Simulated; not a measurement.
# Th2N3: band-structure calculation (part 2 of 2)

Continued. System: Th2N3 (slab, 10 atoms in the cell). Method: DFT PBE, spin-orbit coupling, plane waves, PAW; cutoff 420 eV, 9×9×1 k-mesh, Gaussian smearing of 0.1 eV. It belongs to a series of runs on one base structure; here: bands of the relaxed slab with spin-orbit coupling.

Geometry of the input (Å; fractional positions):
```
3.9148  0.0000  0.0000
-1.9574  3.3903  0.0000
0.0000  0.0000  25.7644
Th 0.3333  0.6667  0.2944
N  0.6667  0.3333  0.2789
N  0.3333  0.6667  0.3820
Th 0.6667  0.3333  0.4232
N  0.0000  0.0000  0.4690
Th 0.3333  0.6667  0.5417
N  0.6667  0.3333  0.5632
N  0.3333  0.6667  0.6314
Th 0.6667  0.3333  0.6641
N  0.0000  0.0000  0.6934
```

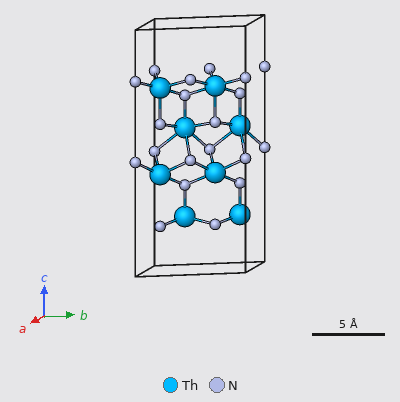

**Figure 1.** The structure as given in the input (ball-and-stick view of the 1 × 2 repeat of the cell, with the vacuum cut short, seen slightly off an axis).

Output, continued:
```
  k-point 0: bands = ["-33.9665", "-33.9665", "-33.6508", "-33.6508", "-33.1386", "-33.1386", "-32.4136", "-32.4136", "-17.8135", "-17.8135", "-17.3943", "-17.3943", "-16.9776", "-16.9776", "-16.2252", "-16.2252", "-11.5293", "-11.5293", "-11.0659", "-11.0659", "-10.3739", "-10.3739", "-10.1281", "-10.1281", "-9.5076", "-9.5076", "-9.3284", "-9.3284", "-9.2547", "-9.2547", "-8.8433", "-8.8433", "-8.5802", "-8.5802", "-8.3635", "-8.3635", "-8.1994", "-8.1994", "-7.5442", "-7.5442",
      "-6.4205", "-6.4205", "-5.7401", "-5.7401", "0.7377", "0.7377", "0.7583", "0.7583", "0.7867", "0.7867", "0.7978", "0.7978", "0.9787", "0.9787", "1.0815", "1.0815", "1.1411", "1.1411", "1.4624", "1.4624", "1.6932", "1.6932", "1.7145", "1.7145", "2.0015", "2.0015", "2.6515", "2.6515", "3.1352", "3.1352", "3.2843", "3.2843", "3.2865", "3.2865", "3.5637", "3.5637", "4.0509", "4.0509", "4.2757", "4.2757",
      "4.6909", "4.6909", "6.2344", "6.2344", "6.7471", "6.7471", "6.9564", "6.9564", "7.0372", "7.0372", "7.2805", "7.2805", "7.3509", "7.3509", "7.3762", "7.3762", "7.5163", "7.5163", "7.9714", "7.9714", "8.1113", "8.1113", "8.1275", "8.1275", "8.3585", "8.3585", "8.3935", "8.3935", "8.4487", "8.4487", "8.5658", "8.5658", "8.6428", "8.6428", "8.6610", "8.6610", "8.8137", "8.8137", "8.8297", "8.8297",
      "9.0634", "9.0634", "9.1291", "9.1291", "9.1383", "9.1383", "9.3216", "9.3216", "9.4056", "9.4056", "9.4543", "9.4543", "9.5163", "9.5163", "9.6733", "9.6733", "9.7149", "9.7149", "9.8026", "9.8026", "9.8385", "9.8385", "9.9561", "9.9561", "10.0878", "10.0878", "10.1641", "10.1641", "10.2242", "10.2242", "10.2482", "10.2482", "10.5294", "10.5294", "10.7295", "10.7295", "10.7455", "10.7455", "10.7718", "10.7718",
      "11.1134", "11.1134", "11.2336", "11.2336", "11.2416", "11.2416", "11.4642", "11.4642", "11.7367", "11.7367"]
  k-point 1: bands = ["-33.9580", "-33.9579", "-33.6434", "-33.6434", "-33.1304", "-33.1303", "-32.4044", "-32.4043", "-17.8639", "-17.8253", "-17.4186", "-17.4167", "-17.0281", "-16.9902", "-16.2702", "-16.2629", "-11.7505", "-11.4125", "-11.1775", "-11.0949", "-10.6868", "-10.6053", "-10.4906", "-10.2312", "-9.8548", "-9.8446", "-9.7281", "-9.7140", "-9.5344", "-9.1764", "-9.1027", "-8.8439", "-8.4143", "-8.1822", "-7.8479", "-7.7943", "-7.6731", "-7.6109", "-7.3142", "-7.1157",
      "-6.5543", "-6.4994", "-5.9197", "-5.8289", "0.6791", "0.6958", "0.7672", "0.8412", "0.9087", "0.9250", "0.9765", "0.9768", "1.1108", "1.1357", "1.2443", "1.2611", "1.3252", "1.3479", "1.4943", "1.5070", "1.5761", "1.6840", "1.8422", "1.8497", "2.0586", "2.1507", "2.6230", "2.6846", "2.8960", "2.9496", "3.1487", "3.1888", "3.2280", "3.3085", "3.4226", "3.5024", "4.0414", "4.1311", "4.3574", "4.4039",
      "4.9447", "5.0214", "6.2624", "6.2881", "6.6793", "6.7621", "6.9523", "6.9945", "7.0615", "7.1300", "7.2488", "7.2522", "7.3781", "7.3785", "7.5372", "7.5564", "7.6540", "7.7108", "7.9450", "8.0613", "8.1039", "8.1630", "8.1677", "8.2188", "8.3432", "8.3548", "8.4253", "8.4336", "8.4870", "8.4919", "8.5444", "8.5988", "8.6163", "8.6263", "8.6770", "8.7136", "8.8032", "8.8060", "8.8626", "8.9042",
      "9.0196", "9.0441", "9.1161", "9.1367", "9.1800", "9.1967", "9.2768", "9.2958", "9.3346", "9.3520", "9.4411", "9.4673", "9.5052", "9.5420", "9.6395", "9.6553", "9.7465", "9.7951", "9.8080", "9.8394", "9.8468", "9.9003", "9.9808", "10.0138", "10.0809", "10.1140", "10.1458", "10.2159", "10.2725", "10.3072", "10.3372", "10.3452", "10.4335", "10.5596", "10.6261", "10.7296", "10.8306", "10.8309", "10.9867", "11.0191",
      "11.1537", "11.1630", "11.2242", "11.2450", "11.3106", "11.3219", "11.4558", "11.4600", "11.9600", "12.0519"]
  k-point 2: bands = ["-33.9362", "-33.9360", "-33.6245", "-33.6245", "-33.1095", "-33.1093", "-32.3809", "-32.3808", "-17.9551", "-17.8978", "-17.4784", "-17.4773", "-17.1204", "-17.0615", "-16.3794", "-16.3678", "-12.0591", "-11.5405", "-11.4096", "-11.2532", "-11.1396", "-11.0663", "-10.8786", "-10.5988", "-10.5079", "-10.2500", "-10.0884", "-9.9628", "-9.7466", "-9.5888", "-9.0840", "-8.9480", "-7.6837", "-7.6008", "-7.4640", "-7.3953", "-7.2367", "-6.9660", "-6.8960", "-6.6821",
      "-6.4413", "-6.3506", "-5.8850", "-5.7838", "0.6247", "0.6704", "0.8709", "0.9157", "1.1317", "1.2295", "1.2814", "1.2889", "1.3614", "1.3693", "1.5320", "1.5632", "1.5898", "1.6599", "1.7423", "1.7691", "1.9665", "1.9972", "2.1123", "2.1319", "2.2572", "2.3019", "2.3430", "2.3595", "2.7536", "2.7650", "3.1590", "3.1735", "3.3468", "3.3490", "3.4644", "3.5449", "4.0337", "4.1114", "4.4536", "4.5288",
      "5.5408", "5.6072", "6.2878", "6.3024", "6.8002", "6.8093", "7.0052", "7.0376", "7.1824", "7.1829", "7.2613", "7.3056", "7.4362", "7.5281", "7.7086", "7.7480", "7.9132", "7.9251", "7.9967", "8.0412", "8.1302", "8.1924", "8.2367", "8.3226", "8.3586", "8.4194", "8.4262", "8.4774", "8.5374", "8.5716", "8.6036", "8.6509", "8.7103", "8.7443", "8.7965", "8.8403", "8.8606", "8.8856", "8.9355", "8.9902",
      "9.0217", "9.0636", "9.0659", "9.1269", "9.2322", "9.2495", "9.2925", "9.3206", "9.3614", "9.3855", "9.4104", "9.4499", "9.5274", "9.5471", "9.7015", "9.7194", "9.7350", "9.7735", "9.7907", "9.8245", "9.9220", "9.9419", "9.9657", "10.0201", "10.1227", "10.1286", "10.1995", "10.2709", "10.4008", "10.4274", "10.4547", "10.5317", "10.6838", "10.7289", "10.7651", "10.8161", "10.8885", "10.9345", "11.0592", "11.1250",
      "11.3232", "11.3369", "11.4098", "11.4105", "11.5221", "11.5529", "11.6089", "11.6592", "12.3735", "12.5495"]
  k-point 11: bands = ["-33.8830", "-33.8830", "-33.5787", "-33.5786", "-33.0584", "-33.0584", "-32.3234", "-32.3234", "-18.2373", "-18.0058", "-17.6367", "-17.6075", "-17.3867", "-17.1740", "-16.6225", "-16.6146", "-12.9017", "-12.1531", "-11.9721", "-11.9642", "-11.6245", "-11.2364", "-11.2038", "-11.1590", "-11.0920", "-10.7499", "-10.5843", "-10.5675", "-10.1879", "-10.1137", "-9.9291", "-9.7346", "-7.5469", "-7.0757", "-6.6258", "-6.5647", "-6.3345", "-6.2694", "-6.2441", "-6.0931",
      "-5.5344", "-5.3303", "-5.2223", "-5.0269", "0.8671", "1.0291", "1.2761", "1.2955", "1.3054", "1.3303", "1.5039", "1.5281", "1.7447", "1.7794", "1.8067", "2.0614", "2.0921", "2.1215", "2.1525", "2.2964", "2.3553", "2.4457", "2.6462", "2.7057", "2.7418", "2.7820", "2.8798", "3.2599", "3.3631", "3.4999", "3.5141", "3.6531", "3.7729", "3.8824", "4.1217", "4.1776", "4.2175", "4.2731", "4.5030", "4.7296",
      "5.6644", "5.6687", "6.4057", "6.4426", "6.6763", "6.7271", "6.8562", "7.0048", "7.0887", "7.1503", "7.2737", "7.3820", "7.4906", "7.5379", "7.6325", "7.7202", "7.7591", "7.8832", "7.8990", "8.0052", "8.0642", "8.1127", "8.1872", "8.2271", "8.2877", "8.3930", "8.4410", "8.4585", "8.4913", "8.5123", "8.6163", "8.6538", "8.6875", "8.6899", "8.8085", "8.8554", "8.9107", "8.9717", "9.0139", "9.0294",
      "9.0577", "9.1267", "9.2225", "9.2615", "9.3133", "9.3601", "9.3622", "9.4149", "9.4279", "9.5816", "9.5910", "9.5920", "9.6530", "9.6570", "9.7879", "9.8248", "9.8788", "9.8963", "9.9089", "9.9297", "10.0380", "10.1558", "10.1972", "10.2228", "10.2509", "10.3559", "10.3649", "10.4030", "10.6753", "10.7581", "10.7952", "11.0212", "11.0336", "11.1465", "11.1906", "11.2762", "11.2783", "11.3244", "11.3602", "11.3751",
      "11.6573", "11.6961", "11.7660", "11.8236", "11.9421", "12.1633", "12.2101", "12.2200", "12.7342", "12.7865"]
--- Löwdin populations: 10 sites ---
  site symbol       q [e]
     0     Th     11.2190
     1      N      5.5862
     2      N      5.5706
     3     Th     11.1376
     4      N      5.6500
     5     Th     11.2239
     6      N      5.4612
     7      N      5.3660
     8     Th     11.1698
     9      N      5.4159
  spilling = 0.002561 (of n_electrons = 78.000000)
--- Occupation matrices: 4 shells (Löwdin-built; ε = 2.00e-2, provisional) ---
  Th0 f_5F: site group C3v (3m)
  Th0 f_5F spinor Tr n = 0.6354  λ = 0.022 0.022 0.023 0.023 0.037 0.037 0.054 0.054 0.056 0.056 0.060 0.060 0.066 0.066  [14× z3 0.14 E1/2(0.71)]
  Th3 f_5F: site group C3v (3m)
  Th3 f_5F spinor Tr n = 0.6864  λ = 0.010 0.010 0.030 0.030 0.031 0.031 0.042 0.042 0.058 0.058 0.064 0.064 0.109 0.109  [2× z3 0.63 E1/2(1.00) | 10× xz2 0.20 E1/2(0.60) | 2× y(3x2-y2) 0.63 E1/2(1.00)]
  Th5 f_5F: site group C3v (3m)
  Th5 f_5F spinor Tr n = 0.6989  λ = 0.037 0.037 0.037 0.037 0.043 0.043 0.050 0.050 0.051 0.051 0.055 0.055 0.075 0.075  [12× x(x2-3y2) 0.17 E1/2(0.67) | 2× z3 0.66 E1/2(1.00)]
  Th8 f_5F: site group C3v (3m)
  Th8 f_5F spinor Tr n = 0.8161  λ = 0.026 0.026 0.035 0.035 0.039 0.039 0.049 0.049 0.055 0.055 0.059 0.059 0.145 0.145  [12× xz2 0.17 E1/2(0.67) | 2× y(3x2-y2) 0.69 E1/2(1.00)]
  Tr n, λ and their labels are of the run-group-symmetrised matrices; stabiliser: 12 of 12 elements of G0×{1,Θ} (closed), max defect 4.7e-16 at τ = 4.2e-3
```

File populations.tsv:
```
# site	symbol	l	j	q
# orbitals = lowdin
# n_electrons = 78.000000
# spilling = 0.002561
# projection_atom_Th: [Xe 4f14 5d10] 5f0 6s2 6p6 6d2 7s2
0	Th	0_6S	0.5	1.931405
0	Th	0_7S	0.5	0.413909
0	Th	1_6P	0.5	1.979324
0	Th	1_6P	1.5	3.892787
0	Th	2_6D	1.5	0.986764
0	Th	2_6D	2.5	1.379393
0	Th	3_5F	2.5	0.276123
0	Th	3_5F	3.5	0.359266
1	N	0_2S	0.5	1.498140
1	N	1_2P	0.5	1.370079
1	N	1_2P	1.5	2.717950
2	N	0_2S	0.5	1.507370
2	N	1_2P	0.5	1.359937
2	N	1_2P	1.5	2.703260
3	Th	0_6S	0.5	1.927161
3	Th	0_7S	0.5	0.436202
3	Th	1_6P	0.5	1.987065
3	Th	1_6P	1.5	3.941703
3	Th	2_6D	1.5	0.873257
3	Th	2_6D	2.5	1.285860
3	Th	3_5F	2.5	0.309005
3	Th	3_5F	3.5	0.377392
4	N	0_2S	0.5	1.573595
4	N	1_2P	0.5	1.375433
4	N	1_2P	1.5	2.700994
5	Th	0_6S	0.5	1.915262
5	Th	0_7S	0.5	0.446884
5	Th	1_6P	0.5	1.979287
5	Th	1_6P	1.5	3.894881
5	Th	2_6D	1.5	0.930065
5	Th	2_6D	2.5	1.358568
5	Th	3_5F	2.5	0.304965
5	Th	3_5F	3.5	0.393981
6	N	0_2S	0.5	1.481748
6	N	1_2P	0.5	1.328331
6	N	1_2P	1.5	2.651093
7	N	0_2S	0.5	1.509491
7	N	1_2P	0.5	1.336993
7	N	1_2P	1.5	2.519533
8	Th	0_6S	0.5	1.929613
8	Th	0_7S	0.5	0.400397
8	Th	1_6P	0.5	1.984241
8	Th	1_6P	1.5	3.857255
8	Th	2_6D	1.5	0.885119
8	Th	2_6D	2.5	1.297123
8	Th	3_5F	2.5	0.356814
8	Th	3_5F	3.5	0.459286
9	N	0_2S	0.5	1.590369
9	N	1_2P	0.5	1.260399
9	N	1_2P	1.5	2.565158
```

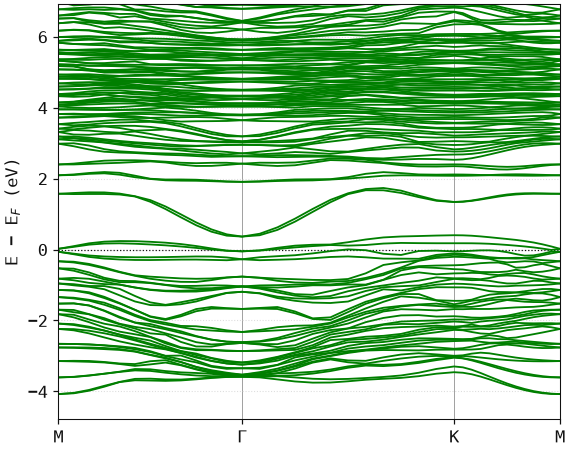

**Figure 2.** Band structure along M–Γ–K–M, with energies from the Fermi level. Bands cross the Fermi level: a metal at this level of theory.

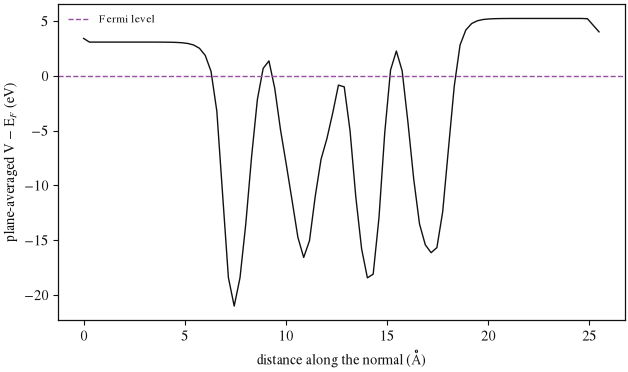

**Figure 3.** Plane average of the electrostatic potential energy of an electron across the cell, from the Fermi level. The vacuum level lies 5.23 eV above the Fermi level on the upper side and 3.07 eV on the lower.

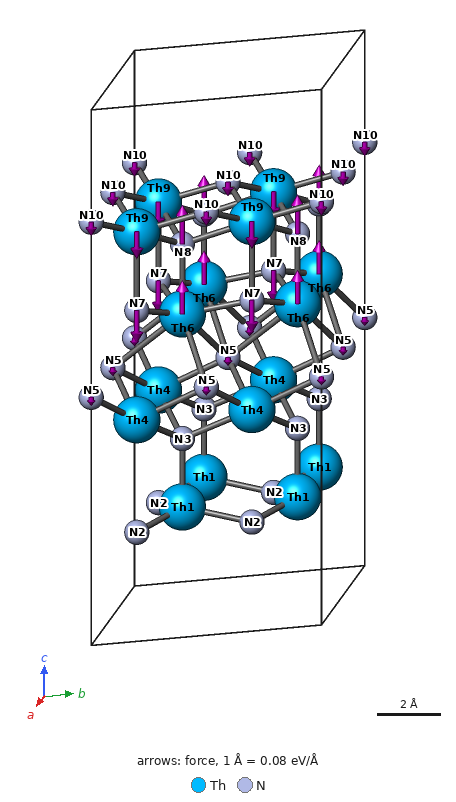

**Figure 4.** Forces on the atoms as pink arrows (ball-and-stick view of the 2 × 2 repeat of the cell, with the vacuum cut short, seen slightly off an axis; atoms are numbered from 1 in the order of the input). The largest act on N8 (0.10 eV/Å); Th6 (0.09 eV/Å); N7 (0.09 eV/Å); Th9 (0.07 eV/Å), among others. The geometry is not a stationary point of this energy.

Summary:

| quantity | value |
| --- | --- |
| outcome | converged |
| electrons treated | 78 |
| free energy | −55543.1153 eV |
| work function, top face | 5.23 eV |
| work function, bottom face | 3.07 eV |
| Fermi energy | 4.326 eV |
| gap on the k-point mesh | none (metallic) |
| net moment of the cell | 0.00 μB |
| integrated absolute moment | 0.00 μB |
| work function (upper face) | 5.23 eV |
| largest force (length of the vector) | 0.104 eV/Å |
| hardware | 2 threads of Intel Xeon @ 2.50GHz (Skylake/Cascade Lake), 160 GiB of memory available, shared host |
| wall time | 11 min (CPU time 22 min) |
| peak memory | 3.4 GiB |
